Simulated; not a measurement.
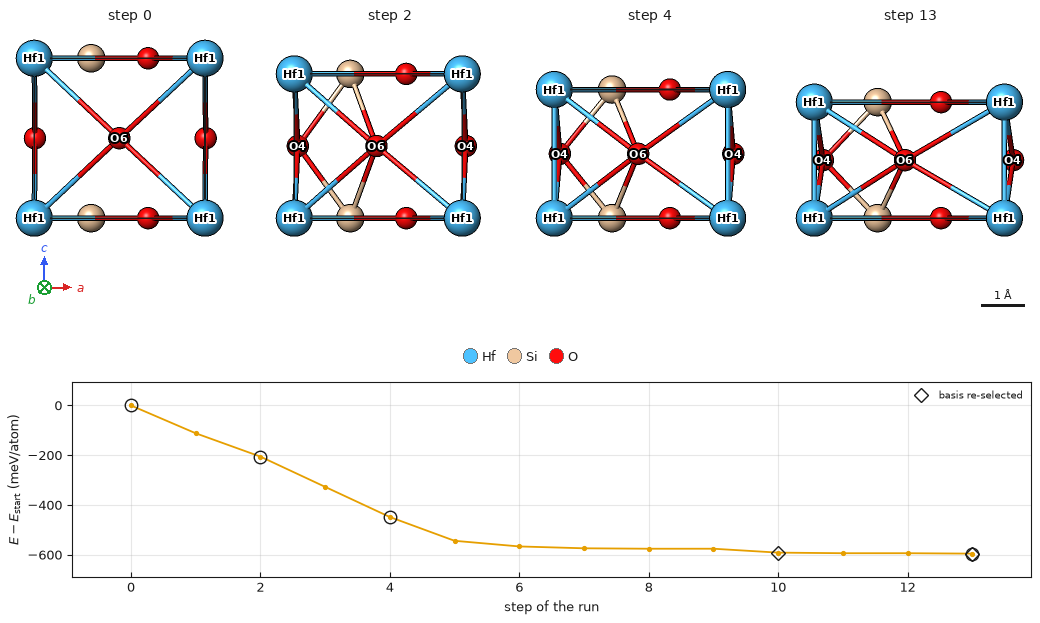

Frames of a relaxation of a crystal of HfSiO4 (a generated structure, set up in P-6m2) (coarse preliminary run), marked on the history of the run. Style: ball-and-stick. Shown: the cell of the calculation, along the b axis.

Theory: DFT PBE, scalar-relativistic, plane waves, PAW.

The input:
```yaml
crystal:
  lattice:
    - [4.67721604, 0.0, 0.0]
    - [-2.33860802, 4.05058791, 0.0]
    - [0.0, 0.0, 3.79344713]
  atoms:
    - { symbol: Hf, position: [0.0, 0.0, 0.0] }
    - { symbol: Si, position: [0.33333333, 0.66666667, 0.0] }
    - { symbol: O, position: [0.66666667, 0.33333333, 0.0] }
    - { symbol: O, position: [0.003846, 0.501923, 0.5] }
    - { symbol: O, position: [0.498077, 0.501923, 0.5] }
    - { symbol: O, position: [0.498077, 0.996154, 0.5] }
basis:
  ecutwfc: 420
kpoints:
  mp_grid: { grid: [6, 6, 4] }
hamiltonian:
  xc: pbe
scf:
  occupations: { method: gaussian, width: 0.1 }
  lower_state_search: "off"
output:
  forces: true
  stress: true
  eigenvalues: true
relax:
  adjacent_minimum: "off"
  f_tol: 0.04
  max_steps: 70
  cell: { stress_tol: 0.4 }
```

Run as
```bash
dft run input.yaml --threads 1 --pin off --max-ram 2560MiB --backend cpu --events-out ev --progress --plain --runs-dir out
```

Describe the path.

Answer. After 11 accepted moves (13 points after the start) the energy has fallen by 595 meV per atom. The largest force component goes from 1 to 0.007 eV/Å. The pressure goes from −13.56 to 0.12 GPa. At 2 points the geometry stayed and the basis and grid were re-selected for the new cell (energy shift of 15.7 meV per atom at most each time). The largest moves relative to the cell, 0.19 Å, are those of O4, O5 and O6. O4 goes along [2 1 0]. Si and Hf stay in place. The drawn cell changes as follows: a = b 4.677 → 5.209 Å (+11.4 %), c 3.793 → 2.753 Å (−27.4 %); the volume changes by −10.0 %. Near-neighbour distances that change, for instance: Hf1–Hf1 3.793 → 2.753 Å, Si2–Si2 3.793 → 2.753 Å, Si2–O4 2.319 → 1.893 Å, Hf1–O3 2.700 → 3.007 Å. New near contacts form: Si2–O4 (2.32 → 1.89 Å), Si2–O5 (2.32 → 1.89 Å), Si2–O6 (2.32 → 1.89 Å). Bond angles that change, for instance: Hf1–O4–Hf1 78.1° → 55.6°, Hf1–O4–Hf1 101.9° → 123.8°, Hf1–O4–Hf1 179.4° → 172.0°. The space group stays P-6m2 (No. 187). The run took 2.2 min on 1 thread of Intel(R) Xeon(R) Platinum 8259CL CPU @ 2.50GHz (Skylake/Cascade Lake), on a shared host, peak memory 0.45 GiB. Energy changes below include the shifts from bases selected anew. From step 0 to 2: O atoms move most (0.07 Å), volume −12.7 %, energy −205 meV per atom. From step 2 to 4: O atoms move most (0.05 Å), volume −5.0 %, energy −243 meV per atom. From step 4 to 13: O atoms move most (0.06 Å), volume +8.5 %, energy −147 meV per atom.

```json
{"step": "0", "E − E(0), meV/atom": "0.00", "largest force component, eV/Å": "1.0033", "pressure, GPa": "-13.56", "volume, Å³/atom": "11.978", "note": ""}
{"step": "1", "E − E(0), meV/atom": "-111.64", "largest force component, eV/Å": "0.8114", "pressure, GPa": "-5.08", "volume, Å³/atom": "10.982", "note": ""}
{"step": "2", "E − E(0), meV/atom": "-205.41", "largest force component, eV/Å": "0.0102", "pressure, GPa": "0.76", "volume, Å³/atom": "10.459", "note": ""}
{"step": "3", "E − E(0), meV/atom": "-326.94", "largest force component, eV/Å": "0.7666", "pressure, GPa": "2.88", "volume, Å³/atom": "10.195", "note": ""}
{"step": "4", "E − E(0), meV/atom": "-448.09", "largest force component, eV/Å": "1.1803", "pressure, GPa": "6.31", "volume, Å³/atom": "9.940", "note": ""}
{"step": "5", "E − E(0), meV/atom": "-543.67", "largest force component, eV/Å": "0.0370", "pressure, GPa": "8.48", "volume, Å³/atom": "9.841", "note": ""}
{"step": "6", "E − E(0), meV/atom": "-566.35", "largest force component, eV/Å": "0.8665", "pressure, GPa": "-0.08", "volume, Å³/atom": "10.344", "note": ""}
{"step": "7", "E − E(0), meV/atom": "-573.80", "largest force component, eV/Å": "0.2176", "pressure, GPa": "-1.54", "volume, Å³/atom": "10.547", "note": ""}
{"step": "8", "E − E(0), meV/atom": "-575.55", "largest force component, eV/Å": "0.0332", "pressure, GPa": "1.41", "volume, Å³/atom": "10.439", "note": ""}
{"step": "9", "E − E(0), meV/atom": "-575.51", "largest force component, eV/Å": "0.0065", "pressure, GPa": "0.04", "volume, Å³/atom": "10.522", "note": ""}
{"step": "10", "E − E(0), meV/atom": "-591.22", "largest force component, eV/Å": "0.0033", "pressure, GPa": "1.81", "volume, Å³/atom": "10.522", "note": "same geometry, new basis"}
{"step": "11", "E − E(0), meV/atom": "-593.54", "largest force component, eV/Å": "0.0639", "pressure, GPa": "1.03", "volume, Å³/atom": "10.728", "note": ""}
{"step": "12", "E − E(0), meV/atom": "-593.56", "largest force component, eV/Å": "0.0066", "pressure, GPa": "-0.14", "volume, Å³/atom": "10.781", "note": ""}
{"step": "13", "E − E(0), meV/atom": "-595.20", "largest force component, eV/Å": "0.0070", "pressure, GPa": "0.12", "volume, Å³/atom": "10.781", "note": "same geometry, new basis"}
```

Limits of the set-up: the k-point mesh may be coarse for a cell with partly filled bands.
